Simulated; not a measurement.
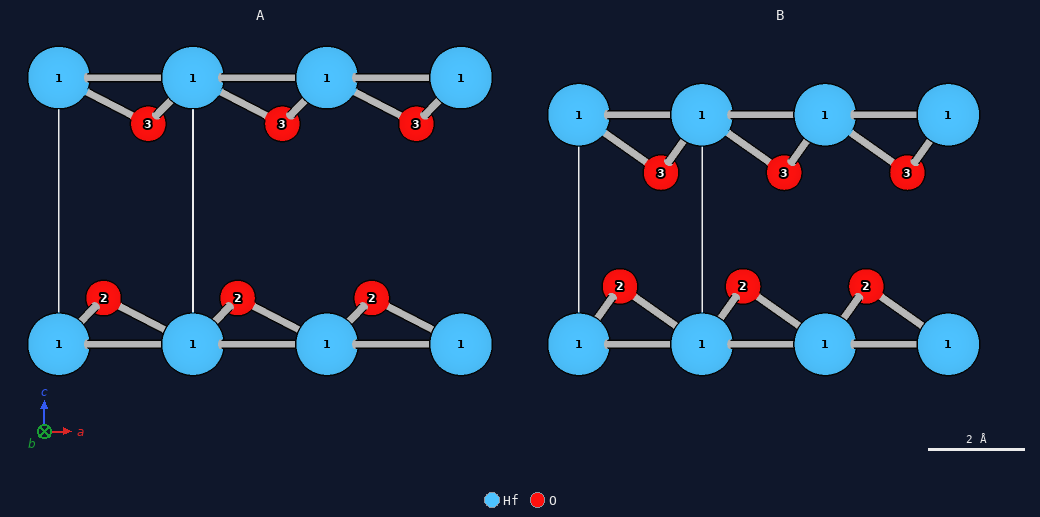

Two geometries of a crystal of HfO2 (built on the CdI2 type), drawn at one scale. One is the start of a relaxation, the other its converged end. The picture is a ball-and-stick view of the cell of the calculation, repeated 3 × 1 × 1 with one cell outlined, seen along the b axis.

Theory: DFT PBE, scalar-relativistic, plane waves, PAW. Settings: plane-wave cutoff 420 eV; k-point mesh 14 × 14 × 8; occupations gaussian; smearing width 0.05 eV; no spin polarisation; cell and atoms relaxed; force threshold 0.01 eV/Å; at most 60 steps.

Which of the two is the end point?

Structure A is the relaxed one. The energy falls by 408 meV per atom in 21 accepted moves (30 points after the start). Largest force component: 2.5 eV/Å at the start, 0.00056 eV/Å at the end. The pressure goes from 14.21 to 0.00 GPa. The line search rejected the trial step at point 15 of the run, counted from 0. The SCF was repeated 8 times at an unchanged geometry on a basis and grid sized afresh for the cell, which shifted the energy by 25.9 meV per atom at most. The largest moves relative to the cell, 0.44 Å, are those of O2 and O3. O3 goes along +c. Hf stays in place. The drawn cell changes as follows: a = b 2.988 → 3.252 Å (+8.8 %), c 4.821 → 5.602 Å (+16.2 %); the volume changes by +37.6 %. Among the contacts that change: Hf1–Hf1 2.988 → 3.252 Å. Bond angles that change, for instance: Hf1–O2–Hf1 90.2° → 100.6°. The space group stays P-3m1 (No. 164).

Limits of the set-up: layers or molecules are held without a dispersion correction, so any spacing between them is unreliable.

Time and hardware: the PBE cell relaxation behind this (3 atoms in its input) took 3 min on 2 threads of Arm Neoverse V2, with a peak memory of 0.45 GiB. Launch command: `dft run input.yaml --threads 2 --pin off --max-ram 2662MiB --backend cpu --events-out ev --progress --plain --runs-dir out`. The host was shared, and the program was a development build.
